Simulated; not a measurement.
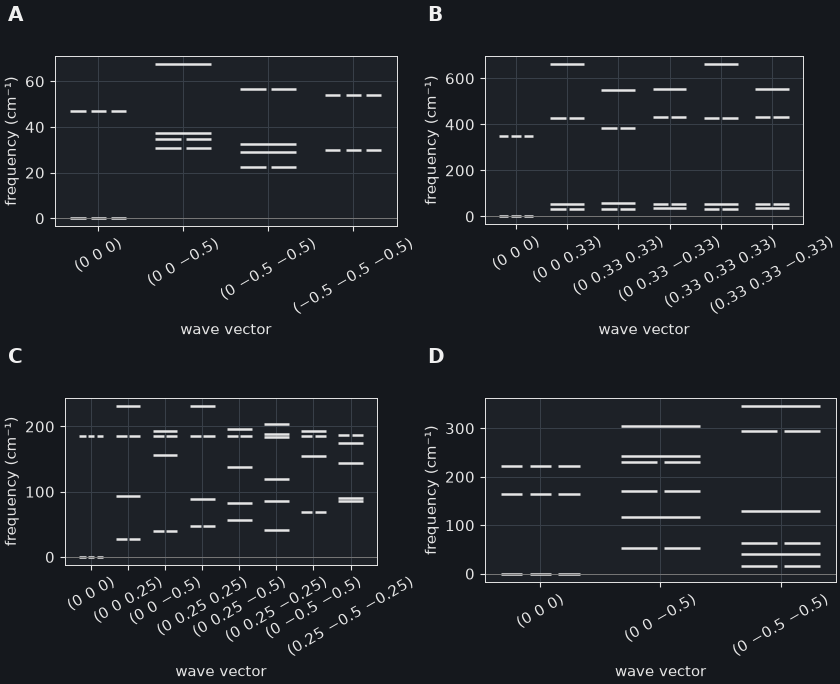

Each panel shows the phonon frequencies at several wave vectors (in fractions of the reciprocal vectors of the given cell) for one of these solids: CsAu, Pm-3m (No. 221), 41.8 Å³/atom; CsH, Fm-3m (No. 225), 33.3 Å³/atom; HgF₂, Fm-3m (No. 225), 15.0 Å³/atom; NaCl, F-43m (No. 216), 30.6 Å³/atom.

Calculation: harmonic phonon frequencies at the irreducible points of a q mesh with atoms at rest in the given cell, q in fractions of the reciprocal cell vectors, no long-range term at q = 0, imaginary frequencies are negative, the first points where there are many; plane waves with PAW datasets. Level: PBE, no spin polarisation.

Match the panels to the solids.

A is CsAu (modes from 0.0 to 67.7 cm⁻¹); B is CsH (modes from 0.0 to 664.0 cm⁻¹); C is NaCl (modes from 0.0 to 232.0 cm⁻¹); D is HgF₂ (modes from 0.0 to 345.2 cm⁻¹).

For CsAu, limits of the calculation: response not fully shown to be converged on the k mesh.

For HgF₂, limits of the calculation: vibrations at or below zero.

Time and hardware: 4 timed runs behind this (PBE phonon) took 41 s to 4.7 min of wall time each, on one thread of various AMD EPYC, Arm Neoverse and Intel Xeon processors. The hosts were shared, and the program was a development build.
